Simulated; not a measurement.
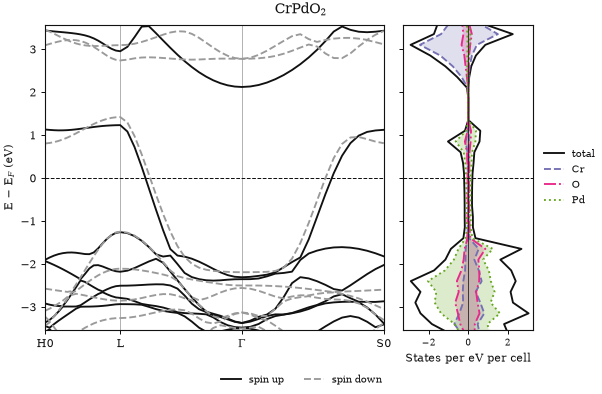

Band structure and density of states. Energies are counted from the Fermi level. The partial curves are projected on Löwdin-orthogonalised atomic shells. Spin-down states are drawn negative.

System: CrPdO₂, space group R-3m (No. 166), 4 atoms in the cell.

```
Cr O Pd
1.0
     2.83722    0.00000    0.00000
    -1.41861    2.45711    0.00000
     0.00000   -1.63807    5.86454
Cr O Pd
1 2 1
Direct
  0.50000 0.00000 0.50000
  0.11190 0.22380 0.33570
  0.88810 0.77620 0.66430
  0.00000 0.00000 0.00000
```

Method: DFT with r2SCAN, PAW plane waves, Ueff = 5.15 eV on Cr d; Ueff = 3.65 eV on Pd d, spin-polarised, 7×7×3 k mesh.

Does this material conduct, going by its bands?

Answer. A metal: 1 spin-up and 1 spin-down bands cross the Fermi level along this path.

Which states dominate at the Fermi level?

Answer. By projected weight, the states within 0.3 eV of the Fermi level are Pd (70 %) and O (20 %); the projections cover about 80 % of the total there.

Which levels at S0 lie nearest to the Fermi level?

Answer. At S0 the nearest levels lie 1.82 eV below and 0.81 eV above the Fermi level.

How spin-polarised are the states at the Fermi level?

Answer. At the Fermi level spin up gives about 0.21 and spin down about 0.21 states per eV, a polarisation (up − down)/(up + down) of about 0.0.

On which lines of the path do bands cross the Fermi level?

Answer. Bands cross the Fermi level on L–Γ and Γ–S0, and not on H0–L.

The structure was built from a prototype or by substitution, so it need not be a known phase. The atoms aren't at rest in this cell (largest force 1.4 eV/Å), so the relaxed material can differ. The cell is at 28 GPa in this functional.

Cost: the run behind this (4 atoms in its input) needed 57 s of wall time on one thread (processor not recorded). The program was a development build.
